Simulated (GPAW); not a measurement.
# CuO (F-43m) in GPAW: settings compared

Aim: see how the results for CuO move with the level of theory and the settings. Levels: r2SCAN+U, PBEsol+U. Tasks: single point.

Program: GPAW 26.7.0. These are calculated values, not measurements. Logs are shortened: lines on timing, memory, paths and dates and some standing lists are left out, and cuts for length are marked. The log counts tension as positive stress, the text compression.

### 1 The structure

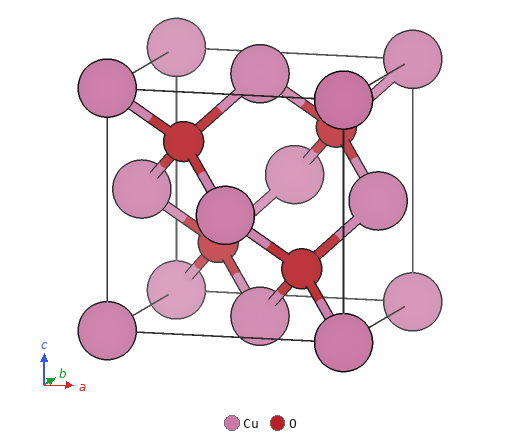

The structure, seen slightly off an axis (copper pink, oxygen red).

Measurements of this composition are mostly on another form, of space group No. 15.

### 2 Single point, r2SCAN+U, collinear spin, ferromagnetic start

The input, run.py:

```python
from ase.dft.bandgap import bandgap
from ase.io import read, write
from ase.units import Bohr, GPa
from gpaw import GPAW, PW
from gpaw.elf import elf_from_dft_calculation

atoms = read('POSCAR')
atoms.set_initial_magnetic_moments([0.6, 0.0])

calc = GPAW(mode=PW(800),
            xc='MGGA_X_R2SCAN+MGGA_C_R2SCAN',
            kpts={'size': (7, 7, 7), 'gamma': True},
            occupations={'name': 'methfessel-paxton', 'order': 0, 'width': 0.05},
            setups={'Cu': ':d,6.0'},
            nbands=19,
            convergence={'density': 1e-05, 'energy': 1e-05},
            maxiter=150,
            txt='gpaw.txt')
atoms.calc = calc
energy = atoms.get_potential_energy()
forces = atoms.get_forces()
stress = atoms.get_stress()
calc.write('gs.gpw')
write('result.traj', atoms)
print(f'Energy: {energy:.6f} eV')
print('Forces (eV/A):')
print(forces.round(4))
print('Stress (GPa):', (stress / GPa).round(3))
print('Moments:', calc.get_magnetic_moments().round(3))
print('Fermi level:', round(calc.get_fermi_level(), 4), 'eV')
print(f'Gap: {bandgap(calc)[0]:.4f} eV, direct: {bandgap(calc, direct=True)[0]:.4f} eV')

# fields on the real-space grid
write('density.cube', atoms, data=calc.get_pseudo_density() * Bohr**3)
write('potential.cube', atoms, data=calc.get_electrostatic_potential())
write('spin.cube', atoms, data=(calc.get_pseudo_density(spin=0) - calc.get_pseudo_density(spin=1)) * Bohr**3)
write('elf.cube', atoms, data=elf_from_dft_calculation(calc).data)
```

The input, POSCAR:

```
CuO
1.0
    0.0000000000      2.3272527300      2.3272527300
    2.3272527300      0.0000000000      2.3272527300
    2.3272527300      2.3272527300      0.0000000000
Cu O
1 1
Direct
    0.0000000000      0.0000000000      0.0000000000
    0.2500000000      0.2500000000      0.2500000000
```

Potentials or basis: GPAW PAW data sets (gpaw-data 1.2.1), pw.

Run with:

```bash
> OMP_NUM_THREADS=1 python run.py
```

gpaw.txt:

```text
__  _  _
 | _ |_)|_||  |
 |__||  | ||/\| - 26.7.0

Input parameters:
  mode=PW(ecut=800.0),
  convergence={'density': 1e-05, 'energy': 1e-05},
  kpts=MonkhorstPack(size=(7, 7, 7), gamma=True),
  maxiter=150,
  nbands=19,
  occupations=Occupations(name='methfessel-paxton', order=0, width=0.05),
  setups={'Cu': ':d,6.0'},
  xc=XC(name='MGGA_X_R2SCAN+MGGA_C_R2SCAN')

Diagonalizing LCAO Hamiltonian
Converting LCAO to pw mode

           O

       Cu

Atoms  # Å, Bohr magnetons
|   | symbol |        x |        y |        z |    initial magnetic moments |
|---|--------|----------|----------|----------|-----------------------------|
| 0 |     Cu | 0.000000 | 0.000000 | 0.000000 | ( 0.0000,  0.0000,  0.6000) |
| 1 |      O | 1.163626 | 1.163626 | 1.163626 | ( 0.0000,  0.0000,  0.0000) |

Unit cell  # Å
| periodic |        x |        y |        z |  lengths |    angles |
|----------|----------|----------|----------|----------|-----------|
|      yes | 0.000000 | 2.327253 | 2.327253 | 3.291232 | 60.000000 |
|      yes | 2.327253 | 0.000000 | 2.327253 | 3.291232 | 60.000000 |
|      yes | 2.327253 | 2.327253 | 0.000000 | 3.291232 | 60.000000 |

Number of symmetries: 24
Symmetry operations  # r_c * U_cc + t_c -> r_c
|    | kind |            matrix            |
|----|------|------------------------------|
|  0 |  E   |  1, 0, 0,  0, 1, 0,  0, 0, 1 |
|  1 |  σ   |  1, 0, 0,  0, 0, 1,  0, 1, 0 |
|  2 |  σ   |  1, 0,-1,  0, 1,-1,  0, 0,-1 |
|  3 |  C3  |  1, 0,-1,  0, 0,-1,  0, 1,-1 |
|  4 |  C3  |  1,-1, 0,  0,-1, 1,  0,-1, 0 |
|  5 |  σ   |  1,-1, 0,  0,-1, 0,  0,-1, 1 |
|  6 |  σ   |  0, 1, 0,  1, 0, 0,  0, 0, 1 |
|  7 |  C3  |  0, 1, 0,  0, 0, 1,  1, 0, 0 |
|  8 |  C2  |  0, 1,-1,  1, 0,-1,  0, 0,-1 |
|  9 |  S4  |  0, 1,-1,  0, 0,-1,  1, 0,-1 |
| 10 |  C3  |  0, 0, 1,  1, 0, 0,  0, 1, 0 |
| 11 |  σ   |  0, 0, 1,  0, 1, 0,  1, 0, 0 |
| 12 |  S4  |  0, 0,-1,  1, 0,-1,  0, 1,-1 |
| 13 |  C3  |  0, 0,-1,  0, 1,-1,  1, 0,-1 |
| 14 |  S4  |  0,-1, 1,  1,-1, 0,  0,-1, 0 |
| 15 |  C2  |  0,-1, 1,  0,-1, 0,  1,-1, 0 |
| 16 |  C3  |  0,-1, 0,  1,-1, 0,  0,-1, 1 |
| 17 |  S4  |  0,-1, 0,  0,-1, 1,  1,-1, 0 |
| 18 |  S4  | -1, 1, 0, -1, 0, 1, -1, 0, 0 |
| 19 |  C3  | -1, 1, 0, -1, 0, 0, -1, 0, 1 |
| 20 |  C3  | -1, 0, 1, -1, 1, 0, -1, 0, 0 |
| 21 |  S4  | -1, 0, 1, -1, 0, 0, -1, 1, 0 |
| 22 |  σ   | -1, 0, 0, -1, 1, 0, -1, 0, 1 |
| 23 |  C2  | -1, 0, 0, -1, 0, 1, -1, 1, 0 |

BZ-sampling:
  Number of BZ points: 343
  Number of IBZ points: 20

  Monkhorst-Pack size: [7, 7, 7]
  Monkhorst-Pack shift: [0, 0, 0]

K-points  # in reciprocal-cell coordinates
|     |                                coordinates |     weight |
|-----|--------------------------------------------|------------|
|   0 | (  0.00000000,   0.00000000,   0.00000000) | 0.00291545 |
|   1 | (  0.14285714,   0.14285714,   0.00000000) | 0.01749271 |
|   2 | (  0.14285714,   0.14285714,   0.14285714) | 0.02332362 |
|   3 | (  0.28571429,   0.14285714,   0.14285714) | 0.03498542 |
|   4 | (  0.28571429,   0.28571429,   0.00000000) | 0.01749271 |
|   5 | (  0.28571429,   0.28571429,   0.14285714) | 0.06997085 |
|   6 | (  0.28571429,   0.28571429,   0.28571429) | 0.02332362 |
|   7 | (  0.42857143,  -0.28571429,  -0.28571429) | 0.03498542 |
|   8 | (  0.42857143,   0.28571429,  -0.42857143) | 0.13994169 |
|   9 | (  0.42857143,   0.28571429,  -0.28571429) | 0.06997085 |
| ... |                                            |            |
|  19 | (  0.42857143,   0.42857143,   0.42857143) | 0.02332362 |

Plane wave coefficients: 1313
Cutoff: 800.0 eV

Spin-components: 2 (collinear spins)
Bands:           19
Projectors:      11
Spin-degeneracy: 1
Datatype:        complex128

Parallelization:
  kpt:    1
  domain: 1
  band:   1

Density:
  Valence electrons: 17.0
  Components: 2
  Grid points: [24 24 24]
  Charge: 0.0  # |e|

Potential:
  Grid points: [24 24 24]

species:
  Cu:
    name:    Copper
    Z:       29.0
    valence: 11
    core:    18
    charge:  0.0  # [|e|]
    Hubbard: {U: 6.0,  # eV
              l: 2,
              scale: True}
    compensation charges:
      type: gauss
      rc: 0.33  # [Å]
      lmax: 2
    cutoffs:
      filter: 2.06  # [Å]
      core: 2.43  # [Å]
    projectors
    | kind |    occ | energy [eV] | rcut [Å] |
    |------|--------|-------------|----------|
    |   4s |  1.000 |      -4.609 |    1.164 |
    |   4p |  0.000 |      -0.698 |    1.164 |
    |   3d | 10.000 |      -5.039 |    1.058 |
    |    s |        |      22.603 |    1.164 |
    |    p |        |      26.513 |    1.164 |
    |    d |        |      22.172 |    1.058 |

    Using partial waves for Cu as LCAO basis

  O:
    name:    Oxygen
    Z:       8.0
    valence: 6
    core:    2
    charge:  0.0  # [|e|]
    compensation charges:
      type: gauss
      rc: 0.21  # [Å]
      lmax: 2
    cutoffs:
      filter: 1.17  # [Å]
      core: 0.83  # [Å]
    projectors
    | kind |    occ | energy [eV] | rcut [Å] |
    |------|--------|-------------|----------|
    |   2s |  2.000 |     -23.961 |    0.688 |
    |   2p |  4.000 |      -9.029 |    0.598 |
    |    s |        |       3.251 |    0.688 |
    |    p |        |      18.182 |    0.598 |
    |    d |        |       0.000 |    0.619 |

    Using partial waves for O as LCAO basis

Reference energy: -47062.304142  # eV

eigensolver:
  PPCG
  Converge bands: occupied
  niter=2

density mixing:
  MSR1-Mixer
  Pratt-step length: 0.05
  Maximum mixing coefficient: 0.75
  Old densities: 10
  SVD Regularization: 0.005
  Good broyden scale: 1.0
  Trust region scale: 1.0
  Backstep threshold: 4.0
  History deletion threshold: 6.0
  Fourier metric: weight=20.0, sigma=0.015

occupation numbers:
  Methfessel-Paxton:
    width: 0.0500  # eV
    order: 0

poisson solver:
  ecut: 6400.0  # eV

xc functional:
  name: MGGA_X_R2SCAN+MGGA_C_R2SCAN with 2 nearest neighbor stencil

convergence criteria:
- Maximum integral of absolute [dens]ity change: 1e-05 electrons / valence electron
- Maximum [total energy] change in last 3 cyles: 1e-05 eV / valence electron
- Maximum integral of absolute [eigenst]ate change: 4e-08 eV^2 / valence electron
maximum number of iterations: 150

SCF iterations
|iter     | |      energy | eigst |  dens |  magmom |
|---------|-|-------------|-------|-------|---------|
|iter:   1| |  -20.346802 | -0.14 |       |  +0.5919|
|iter:   2| |  -16.815579 | -1.17 | -0.86 |  +0.5667|
|iter:   3| |  -16.137158 | -1.09 | -0.92 |  +0.4515|
|iter:   4| |  -16.204921 | -2.59 | -1.30 |  +0.3912|
|iter:   5| |  -16.256019 | -2.62 | -1.40 |  +0.2291|
|iter:   6| |  -16.268159 | -3.05 | -1.75 |  +0.1416|
|iter:   7| |  -16.270691 | -3.99 | -2.25 |  +0.1519|
|iter:   8| |  -16.298194 | -3.18 | -2.25 |  +0.2567|
|iter:   9| |  -16.265901 | -3.13 | -1.64 |  +0.1050|
|iter:  10| |  -16.270763 | -3.57 | -2.14 |  +0.1466|
|iter:  11| |  -16.271560 | -4.48 | -2.19 |  +0.2238|
|iter:  12| |  -16.269694 | -4.26 | -1.96 |  +0.1357|
|iter:  13| |  -16.267859 | -4.74 | -2.25 |  +0.0547|
|iter:  14| |  -16.267959 | -4.75 | -2.61 |  +0.0133|
|iter:  15| |  -16.268368 | -4.47 | -2.84 |  -0.0053|
|iter:  16| |  -16.268413 | -5.20 | -3.51 |  -0.0086|
|iter:  17| |  -16.268419c| -6.15 | -3.79 |  -0.0063|
|iter:  18| |  -16.268422c| -6.62 | -3.96 |  -0.0044|
|iter:  19| |  -16.268423c| -8.05c| -4.23 |  -0.0041|
|iter:  20| |  -16.268423c| -8.26c| -4.32 |  -0.0031|
|iter:  21| |  -16.268423c| -7.94c| -4.32 |  -0.0032|
|iter:  22| |  -16.268423c| -8.20c| -4.35 |  -0.0029|
|iter:  23| |  -16.268424c| -8.27c| -4.45 |  -0.0025|
|iter:  24| |  -16.268424c| -8.15c| -4.52 |  -0.0017|
|iter:  25| |  -16.268424c| -8.44c| -4.59 |  -0.0009|
|iter:  26| |  -16.268425c| -8.54c| -4.75 |  -0.0002|
|iter:  27| |  -16.268425c| -7.53c| -5.00c|  +0.0004|

Converged in 27 steps
Energy contributions relative to reference atoms: (reference = -47062.304142)

Energy contributions:
  Kinetic:          25.930301
  Coulomb:         -25.783158
  Zero:              0.154898
  External:          0.000000
  Xc:              -16.569592
  Entropy:          -0.001746
  Spinorbit:         0.000000
  ----------------------------
  Free energy:     -16.269298
  Extrapolated:    -16.268425

dipole moment: (-10.788332, -10.788332, -10.788332)  # |e|*Ang

Total magnetic moment: (0.000000, 0.000000, 0.000432)

Local magnetic moments
|        x |        y |        z |
|----------|----------|----------|
| 0.000000 | 0.000000 | 0.000275 |  # Cu   0
| 0.000000 | 0.000000 | 0.000098 |  # O    1

Fermi level: 2.641
Eigenvalues  # (at kpt = [0.000, 0.000, 0.000])
| band index |      eig [eV] | occ [0-1] |      eig [eV] | occ [0-1] |
|------------|---------------|-----------|---------------|-----------|
|          0 |       -16.132 |     1.000 |       -16.132 |     1.000 |
|          1 |        -1.891 |     1.000 |        -1.890 |     1.000 |
|          2 |        -1.891 |     1.000 |        -1.890 |     1.000 |
|          3 |        -1.891 |     1.000 |        -1.890 |     1.000 |
|          4 |        -0.220 |     1.000 |        -0.219 |     1.000 |
|          5 |        -0.220 |     1.000 |        -0.219 |     1.000 |
|          6 |         3.411 |     0.000 |         3.412 |     0.000 |
|          7 |         3.411 |     0.000 |         3.412 |     0.000 |
|          8 |         3.411 |     0.000 |         3.412 |     0.000 |
|          9 |         4.740 |     0.000 |         4.740 |     0.000 |
|         10 |        18.265 |     0.000 |        18.265 |     0.000 |
|         11 |        18.265 |     0.000 |        18.265 |     0.000 |
|         12 |        18.265 |     0.000 |        18.265 |     0.000 |
|         13 |        24.173 |     0.000 |        24.173 |     0.000 |
|        ... |               |           |               |           |
|         18 |        26.149 |     0.000 |        26.149 |     0.000 |

No gap
No difference between direct/indirect transitions

Forces  # eV/Ang
|        x |        y |        z |
|----------|----------|----------|
| -0.00000 | -0.00000 | -0.00000 |  # Cu   0
| -0.00000 |  0.00000 |  0.00000 |  # O    1

Stress tensor  # eV/Ang^3
|         x |         y |         z |
|-----------|-----------|-----------|
|  0.082714 |  0.000000 | -0.000000 |
|  0.000000 |  0.082714 | -0.000000 |
| -0.000000 | -0.000000 |  0.082714 |

# Writing to gs.gpw (mode='')
```

It took 2.2 min on 1 thread of Intel Xeon Platinum 8488C (Sapphire Rapids), shared host; peak memory 0.28 GiB.

Results:

```
Free energy            : -16.2693 eV
Pressure               : -13.3 GPa
Band gap on the k mesh : none (metal or under the smearing width)
Net moment             : 0.00 μB per cell
```

Levels at points of the mesh, in eV from the Fermi level:
Spin up:
| k point | band 5 | band 6 | band 7 | band 8 | band 9 | band 10 | band 11 | band 12 | band 13 | band 14 |
| --- | --- | --- | --- | --- | --- | --- | --- | --- | --- | --- |
| (0.00, 0.00, 0.00) | -2.86 | -2.86 | 0.77 | 0.77 | 0.77 | 2.10 | 15.62 | 15.62 | 15.62 | 21.53 |
Spin down:
```csv
k point,band 5,band 6,band 7,band 8,band 9,band 10,band 11,band 12,band 13,band 14
"(0.00, 0.00, 0.00)",-2.86,-2.86,0.77,0.77,0.77,2.10,15.62,15.62,15.62,21.53
```

Axes a, b and c in the maps are those of the conventional cell.

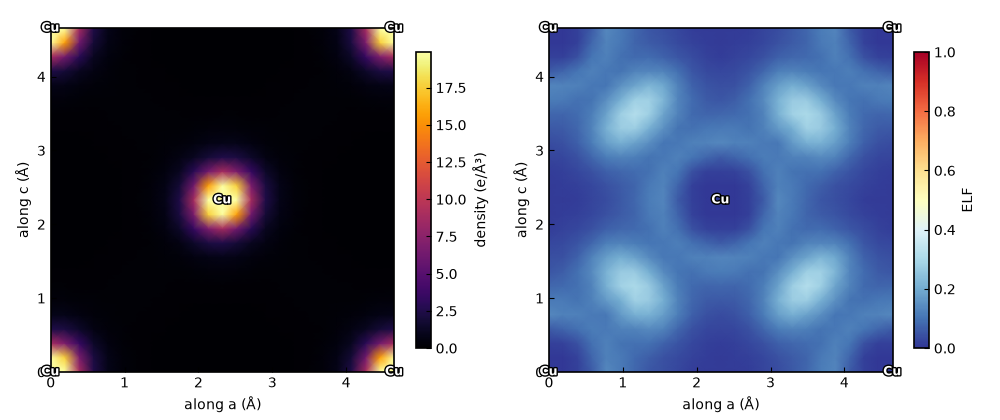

Density (left) and ELF (right) in the ac plane at y = 0.000 (fractional), which holds Cu. Only atoms in the plane are labelled; the density scale stops at 19.89 e/Å³. Both are smooth PAW fields of the valence electrons: close to the nuclei they are not physical.

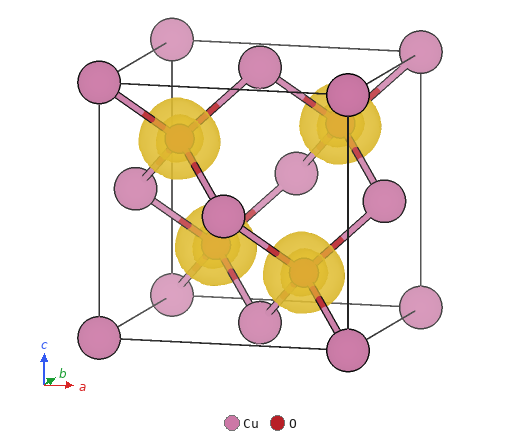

Surface of ELF = 0.78, just under the lower of the main maxima, in one cell; it is cut at the cell's faces.

Maxima of ELF: 0.84 in the shell around O, 0.6 Å from O.

Caveat: the PAW data sets were made with another functional, which shifts forces and pressure a little.

(Continued in part 2 of 2.)
